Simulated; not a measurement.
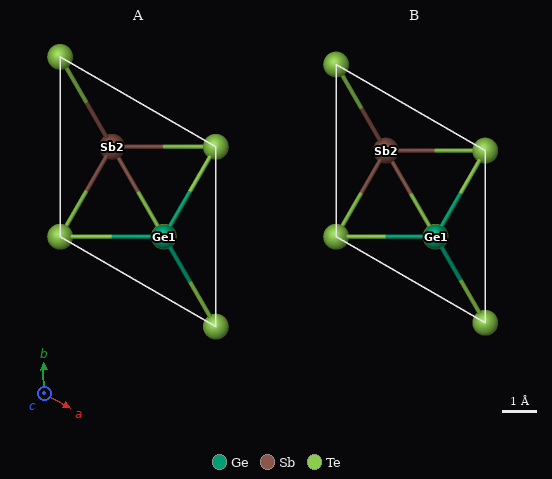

Two geometries of crystalline GeSbTe₃ (a generated structure, set up in P-6m2) (coarse preliminary run), drawn at one scale. One is the start of a relaxation, the other its converged end. The picture is a ball-and-stick view of the cell of the calculation, seen along the c axis.

Computed with DFT PBE, scalar-relativistic, plane waves, PAW. (plane-wave cutoff 420 eV; k-point mesh 6 × 6 × 4; occupations gaussian; smearing width 0.1 eV; no spin polarisation; cell and atoms relaxed; force threshold 0.04 eV/Å; at most 70 steps)

Which geometry has the lower energy?

Answer. Structure A is the relaxed one. The largest moves relative to the cell, 0.13 Å, are those of Te atoms. Ge and Sb stay in place. Cell: a = b 5.071 → 5.295 Å (+4.4 %), c 6.261 → 6.455 Å (+3.1 %). Volume +12.4 %. Near-neighbour distances that change, for instance: Te–Te 3.196 → 3.561 Å, Sb–Te 3.336 → 3.538 Å, Te–Te 3.065 → 2.894 Å, Sb–Te 2.928 → 3.057 Å. The space group stays P-6m2 (No. 187). Over 2 accepted moves (3 points after the start) the energy falls by 86.0 meV per atom. Largest force component: 1.1 eV/Å at the start, 0.0043 eV/Å at the end. The pressure goes from 6.27 to −0.13 GPa. At 1 point the geometry stayed and the basis and grid were re-selected for the new cell (energy shift of 0.6 meV per atom at most each time). Cost: 56 s on 1 thread of Intel(R) Xeon(R) Processor @ 2.70GHz, with other jobs on the host, peak memory 0.49 GiB.
